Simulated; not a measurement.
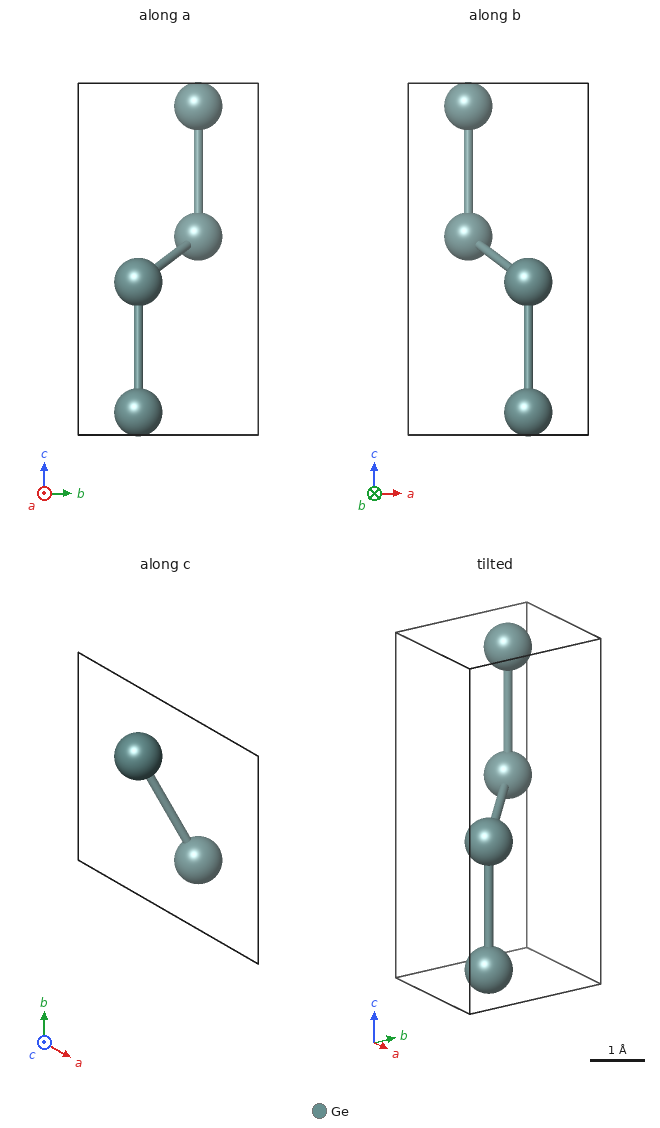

We look at a ball-and-stick model of the crystal along the a axis, along the b axis, along the c axis and slightly off an axis. The parallelepiped is the conventional unit cell.

Lattice parameters: a = 3.895 Å, b = 3.895 Å, c = 6.593 Å, α = 90.00°, β = 90.00°, γ = 120.00°.

Set out the cell and atoms as a table of Wyckoff sites, with free fractional coordinates to two decimals.

Space group P6_3/mmc (No. 194).
```json
{"atom": "Ge", "site": "4f", "x": "0.3333", "y": "0.6667", "z": "0.56"}
```

Provenance: a structure type filled with this element by a generator (whether the element takes this form wasn't checked). The cell was then strained or its atoms displaced on purpose. It went into a calculation with the program.

At this level of theory the cell isn't at rest (compressed, at 4 GPa), so its distances can differ from those at equilibrium, the more so the softer the solid.

Cost: the r2SCAN single point behind this (4 atoms in its input) needed 6.2 s of wall time on 4 threads (processor not recorded). The program was a development build.
